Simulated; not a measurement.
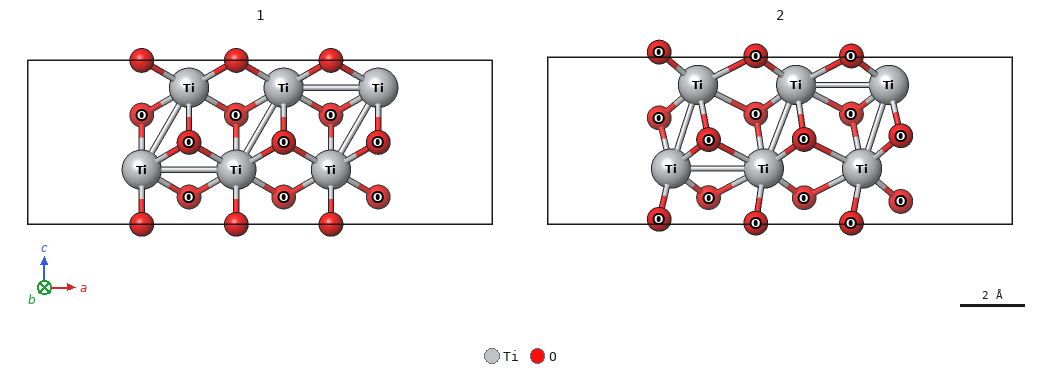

Two geometries of a wire of composition TiO₂, drawn at one scale. One is the start of a relaxation, the other its converged end. Style: ball-and-stick. Shown: the cell of the calculation, with the vacuum cut short, along the b axis.

Computed with an electronic-structure code, DFT PBE, scalar-relativistic, plane waves, PAW. Set-up: plane-wave cutoff 420 eV; k-point mesh 1 × 1 × 7; occupations gaussian; smearing width 0.05 eV; no spin polarisation; cell relaxed at fixed a, b, alpha, beta, gamma; force threshold 0.02 eV/Å; at most 45 steps.

Which geometry has the lower energy?

Structure 2 is the relaxed one. Case: armchair ribbon, 6 formula units a period. Over 9 accepted moves (11 points after the start) the energy falls by 3.305 eV per cell of the calculation. Largest force component: 4 eV/Å at the start, 0.0054 eV/Å at the end. The SCF was repeated twice at an unchanged geometry on a basis and grid sized afresh for the cell, which shifted the energy by 20.1 meV per cell of the calculation at most. The largest moves relative to the structure's centre, 0.35 Å, are those of Ti atoms. Largest moves by element: Ti 0.35 Å, O 0.20 Å. Along the periodic axis the drawn cell goes c 5.178 → 5.283 Å (+2.0 %). Near-neighbour distances that change, for instance: Ti–Ti 2.990 → 3.363 Å, O–Ti 1.977 → 2.256 Å, O–Ti 1.977 → 2.214 Å, Ti–Ti 2.990 → 2.775 Å. Bond angles that change, for instance: Ti–O–Ti 98.2° → 104.8°, Ti–O–Ti 98.2° → 92.8°, Ti–O–Ti 98.2° → 95.6°. The run took 41 s on 4 threads of AMD EPYC 9R45 96-Core Processor (Zen 5), on a shared host, peak memory 2.2 GiB.
